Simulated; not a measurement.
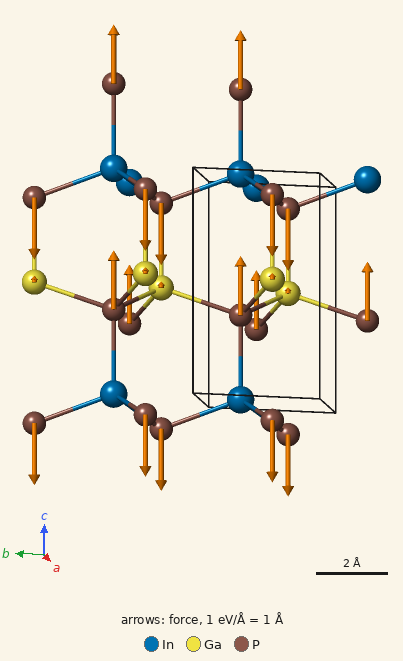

Starting geometry of solid InGaP$_{2}$ (a generated structure, set up in P3m1) (coarse preliminary run) with the computed forces as orange arrows. Style: ball-and-stick. Shown: the cell of the calculation, repeated 1 × 2 × 1 with one cell outlined, from a free direction.

Computed with an electronic-structure code, DFT PBE, scalar-relativistic, plane waves, PAW.

Input file:
```yaml
crystal:
  lattice:
    - [3.89723755, 0.0, 0.0]
    - [-1.94861877, 3.37510672, 0.0]
    - [0.0, 0.0, 6.39547935]
  atoms:
    - { symbol: In, position: [0.33333333, 0.66666667, 0.00019628] }
    - { symbol: Ga, position: [0.66666667, 0.33333333, 0.50019628] }
    - { symbol: P, position: [0.66666667, 0.33333333, 0.87480474] }
    - { symbol: P, position: [0.33333333, 0.66666667, 0.37480474] }
basis:
  ecutwfc: 420
kpoints:
  mp_grid: { grid: [6, 6, 4] }
hamiltonian:
  xc: pbe
scf:
  occupations: { method: gaussian, width: 0.1 }
  lower_state_search: "off"
output:
  forces: true
  stress: true
  eigenvalues: true
relax:
  adjacent_minimum: "off"
  f_tol: 0.04
  max_steps: 70
  cell: { stress_tol: 0.4 }
```

Run as
```bash
dft run input.yaml --threads 1 --pin off --max-ram 2560MiB --backend cpu --events-out ev --progress --plain --runs-dir out
```

> Is this structure relaxed? If not, where do the atoms go?

It isn't relaxed: the largest force vector, on P3, is 1.76 eV/Å. The atoms end up moving mostly along the starting forces (cosine between the two patterns 0.99). Over 3 accepted moves (4 points after the start) the energy falls by 120 meV per atom. Largest force component: 1.8 eV/Å at the start, 0.011 eV/Å at the end. The pressure goes from 11.17 to 0.02 GPa. The SCF was repeated once at an unchanged geometry on a basis and grid sized afresh for the cell, which shifted the energy by 0.8 meV per atom at most. The atom that moves furthest relative to the cell is P3 (0.11 Å along −c). By element the largest moves are P 0.11 Å, In 0.01 Å. Ga stays in place. The drawn cell changes as follows: a = b 3.897 → 4.043 Å (+3.7 %), c 6.395 → 6.675 Å (+4.4 %); the volume changes by +12.3 %. Among the contacts that change: In1–P4 2.396 → 2.581 Å, In1–P3 2.389 → 2.524 Å, Ga2–P4 2.389 → 2.451 Å, Ga2–P3 2.396 → 2.388 Å. Among the angles between lasting bonds that change: P3–In1–P3 109.3° → 106.5°, In1–P3–In1 109.3° → 106.5°, In1–P3–Ga2 109.6° → 112.3°. The space group stays P3m1 (No. 156). Cost: 26 s on 1 thread of AMD EPYC 7R43 64-Core Processor (Zen 3), with other jobs on the host, peak memory 0.43 GiB.
